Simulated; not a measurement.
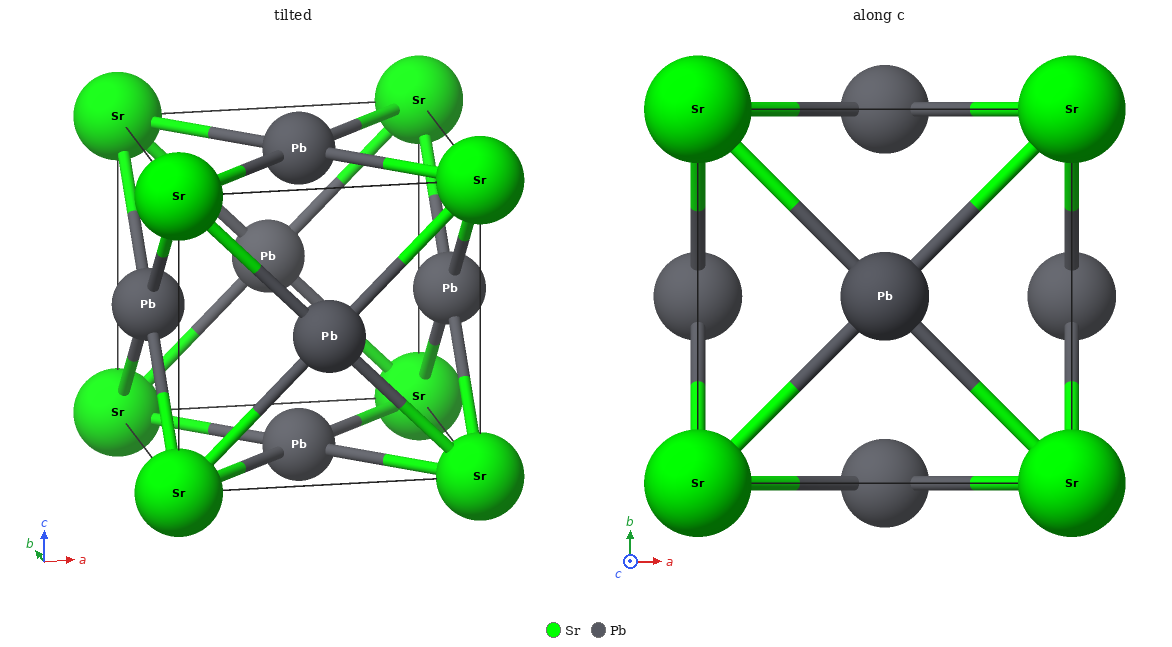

Structure drawing (ball-and-stick), viewed slightly off an axis and along the c axis. The wireframe shows the conventional unit cell.

SrPb₃, Cu₃Au (L1₂) type, space group Pm-3m (No. 221), a = 5.055 Å, b = 5.055 Å, c = 5.055 Å, α = 90.00°, β = 90.00°, γ = 90.00°. It derives from a structure type filled with these elements by a generator (whether the compound takes this form wasn't checked). Earlier steps of the study, as a rule a relaxation of our own, may have changed the cell and positions, so they can lie some per cent off the listed ones. It was run through an electronic-structure code as a DFT input.

This one geometry was computed with an electronic-structure code (DFT, plane waves, PAW) at five levels of theory: PBE, LDA, r2SCAN, PBEsol and PBE with spin-orbit coupling.

**Which level gives the highest pressure at this volume, and what does that say about its equilibrium volume?**

Highest: PBE (0.0 GPa) and PBE with spin-orbit coupling (0.1 GPa), which points to the largest equilibrium volume. Lowest, with the smallest volume: LDA (-3.8 GPa). Levels within 0.5 GPa of each other can't be told apart.

**How does the band gap change with the level of theory?**

All levels give a metal.

**Collect the results in a table.**

| level | cutoff (eV) | k-mesh of the run's cell | gap (eV) | pressure (GPa) |
| --- | --- | --- | --- | --- |
| PBE | 420 | 8×8×8 | metal | 0.0 |
| LDA | 420 | 8×8×8 | metal | -3.8 |
| r2SCAN | 500 | 8×8×8 | metal | -1.0 |
| PBEsol | 420 | 8×8×8 | metal | -2.3 |
| PBE with spin-orbit coupling | 420 | 8×8×8 | metal | 0.1 |

Gaps are taken on the k-mesh, the band path or extra points of each run.

Wall-clock times with 4 atoms in the input: LDA single point, 2.4 s; PBEsol single point, 2.5 s; r2SCAN single point, 6 s; PBE single point, 16 s; PBE single point with spin-orbit coupling, 20 s. They ran on 2 threads of Intel Xeon 6975P-C (Granite Rapids). Launch command: `dft run input.yaml --threads 2 --pin off --max-ram 2662MiB --backend cpu --events-out ev --progress --plain --runs-dir out`. The times give a sense of scale, and aren't a controlled comparison. The hosts were shared, so the times are rough. The program was a development build.
